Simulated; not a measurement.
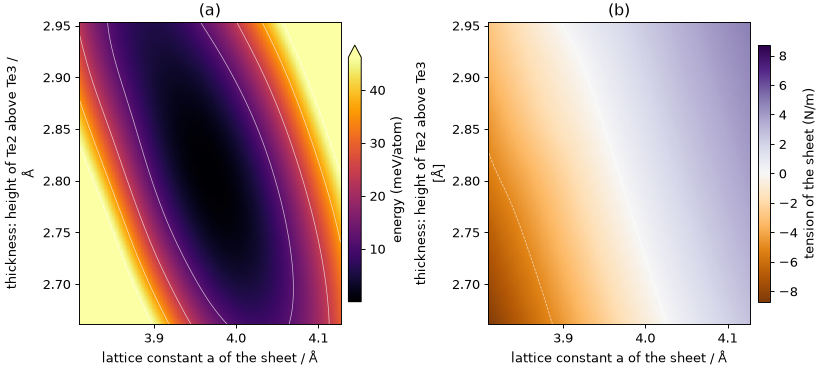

A two-dimensional sheet of Te₂Pd of the 1T type (3 atoms in the cell). The lattice constant and the thickness of a sheet are varied, nothing relaxed. The first coordinate is: lattice constant a of the sheet (both vectors scaled alike); the second: thickness: height of Te2 above Te3, all heights scaled alike. Grid: 7 × 7 points. Points are written as (first, second). All energies are given in meV/atom relative to the lowest grid point. Method: DFT PBE+D3(BJ), scalar-relativistic, plane waves, PAW. Settings: cutoff 420 eV, k-mesh 12×12×1, gaussian smearing 0.01 eV, no spin polarisation.

Panel (a) is the energy; panel (b) is the computed tension of the sheet, in N/m.

In the figure: a smooth colour map with a few white contour lines, one colour for all values above the top of the scale. Between grid points the surface is interpolated.

How does the tension of the sheet vary over the map, and what is it at the lowest grid point?

Answer. It runs from −8.7 N/m at (3.809 Å, 2.661 Å) to 4.8 N/m at (4.127 Å, 2.953 Å). At the lowest grid point, (3.968 Å, 2.807 Å), it is 0.0 N/m.

Run time: the run behind this (3 atoms in its input) took 14 min of wall time on one thread of Intel Xeon Platinum 8488C (Sapphire Rapids). Launch command: `dft run input.yaml --threads 1 --pin off --max-ram 3072MiB --backend cpu --events-out ev --progress --plain --runs-dir out`. The host was shared with other jobs. The program was a development build.
